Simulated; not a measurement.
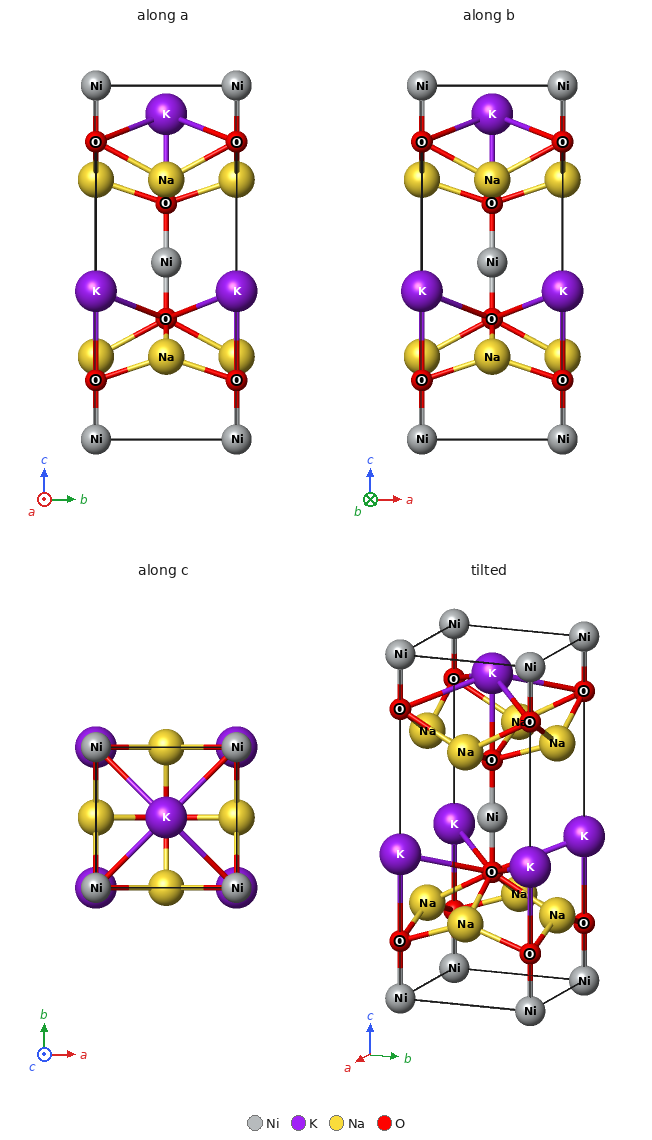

Structure drawing (ball-and-stick), viewed along the a axis, along the b axis, along the c axis and slightly off an axis. The wireframe shows the conventional unit cell.

Lattice parameters: a = 4.279 Å, b = 4.279 Å, c = 10.770 Å, α = 90.00°, β = 90.00°, γ = 90.00°. Put a along x and b in the xy plane.

Q: Turn the picture into a POSCAR file, with free fractional coordinates to two decimals.

A:
```
Ni K Na O
1.0
     4.279    0.000    0.000
     0.000    4.279    0.000
     0.000    0.000   10.770
Ni K Na O
2 2 4 4
Direct
  0.00 0.00 0.00
  0.50 0.50 0.50
  0.00 0.00 0.42
  0.50 0.50 0.92
  0.50 0.00 0.23
  0.00 0.50 0.23
  0.00 0.50 0.73
  0.50 0.00 0.73
  0.00 0.00 0.17
  0.50 0.50 0.34
  0.50 0.50 0.67
  0.00 0.00 0.84
```

About the cell: it is a generated cell, made by putting these elements into a known structure type (the compound may or may not exist in this form), and it is unrelaxed. It was run through an electronic-structure code as a DFT input.

At this level of theory the cell isn't at rest (force components up to 1.8 eV/Å), so its distances can differ from those at equilibrium, the more so the softer the solid.

Cost: the run behind this (6 atoms in its input) took 61 s of wall time on one thread (processor not recorded). The program was a development build.
